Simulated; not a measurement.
System: SiO₂, space group Cc (No. 9) (cell built by us, not taken from a database).

Starting cell:
```yaml
crystal:
  lattice:
    - [4.36962, -2.57195, 0.00213]
    - [4.36962, 2.57195, 0.00213]
    - [-2.86629, 0.00000, 8.35189]
  atoms:
    - { symbol: Si, position: [0.65061, 0.09941, 0.37588] }
    - { symbol: Si, position: [0.09941, 0.65061, 0.87588] }
    - { symbol: Si, position: [0.27057, 0.72868, 0.25068] }
    - { symbol: Si, position: [0.72868, 0.27057, 0.75068] }
    - { symbol: O, position: [0.50450, 0.37877, 0.27640] }
    - { symbol: O, position: [0.82358, 0.94900, 0.80321] }
    - { symbol: O, position: [0.22066, 0.74821, 0.06354] }
    - { symbol: O, position: [0.74821, 0.22066, 0.56354] }
    - { symbol: O, position: [0.40788, 0.96602, 0.35949] }
    - { symbol: O, position: [0.96602, 0.40788, 0.85949] }
    - { symbol: O, position: [0.94900, 0.82358, 0.30321] }
    - { symbol: O, position: [0.37877, 0.50450, 0.77640] }
```

Calculation: elastic stress-strain coefficients at zero temperature from small strains of the given cell, Voigt order xx yy zz yz xz xy, Cartesian axes of the cell vectors; plane waves with PAW datasets, Γ-centred k mesh. Level: PBE, no spin polarisation.

- wave cutoff: 420 eV
- k mesh: 6×6×4
- occupations: fixed
- ions: relaxed
- strain amplitude: 0.002

Describe the result: the Young's modulus as a function of direction in the xy, xz and yz planes.

Over all directions E runs from 52 to 73 GPa, a ratio of 1.40. E is 67 GPa along x, 61 GPa along y and 66 GPa along z, and 59 GPa along the body diagonal x + y + z. The Hill averages are K = 24 GPa and G = 29 GPa, Poisson's ratio 0.07; K/G = 0.84.

Stiffness matrix C (GPa), Voigt order:
```json
{"": "xx", "xx": "70.2", "yy": "0.5", "zz": "-10.8", "yz": "0.0", "xz": "7.9", "xy": "0.0"}
{"": "yy", "xx": "0.5", "yy": "65.6", "zz": "18.1", "yz": "0.0", "xz": "1.9", "xy": "0.0"}
{"": "zz", "xx": "-10.8", "yy": "18.1", "zz": "73.0", "yz": "0.0", "xz": "-1.8", "xy": "0.0"}
{"": "yz", "xx": "0.0", "yy": "0.0", "zz": "0.0", "yz": "31.6", "xz": "0.0", "xy": "-3.1"}
{"": "xz", "xx": "7.9", "yy": "1.9", "zz": "-1.8", "yz": "0.0", "xz": "30.7", "xy": "0.0"}
{"": "xy", "xx": "0.0", "yy": "0.0", "zz": "0.0", "yz": "-3.1", "xz": "0.0", "xy": "22.1"}
```

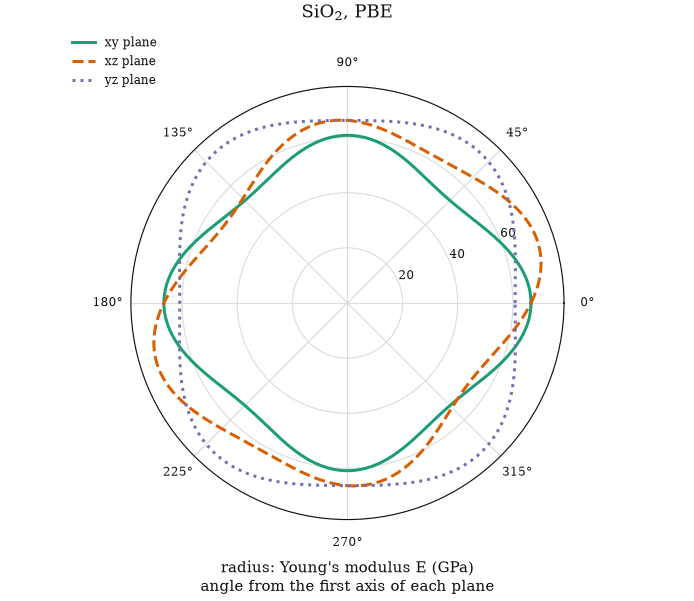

Keep in mind: piezoelectric entries unresolved.

The PBE elastic-constant run behind this (12 atoms in its input) took 21 min of wall time on 4 threads of Arm Neoverse V1, with a peak memory of 0.9 GiB. Launch command: `dft run input.yaml --threads 4 --pin off --max-ram 8192MiB --backend cpu --events-out ev --progress --plain --runs-dir out`. The host was shared, and the program was a development build.
